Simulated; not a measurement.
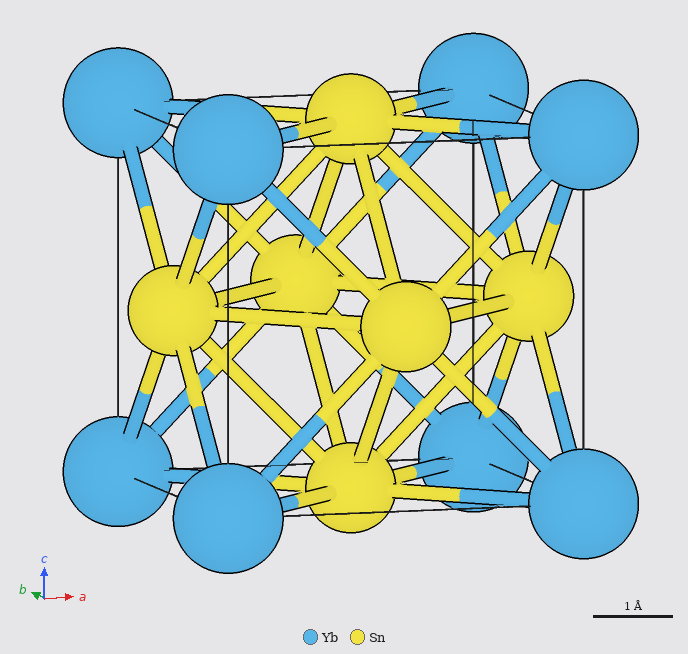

The image is a ball-and-stick drawing of a crystal, viewed slightly off an axis. The lines enclose the conventional unit cell; boundary atoms appear with their images.

The cell is given by a = 4.727 Å, b = 4.727 Å, c = 4.727 Å, α = 90.00°, β = 90.00°, γ = 90.00°.

Work out the formula from the picture.

YbSn₃. The cell holds 1 Yb, 3 Sn, counting shared atoms by their share.

Give the space group.

Pm-3m (No. 221), with Yb on 1a and Sn on 3c.

Identify the structure type.

Cu₃Au (L1₂) type.

The starting point was a structure type known for this compound. The cell was then set to another volume. It was run through an electronic-structure code as a DFT input.

The PBE single point behind this (4 atoms in its input) needed 4 s (wall time) on 2 threads of Arm Neoverse V2, with a peak memory of 0.44 GiB. The host was shared with other jobs. The program was a development build.
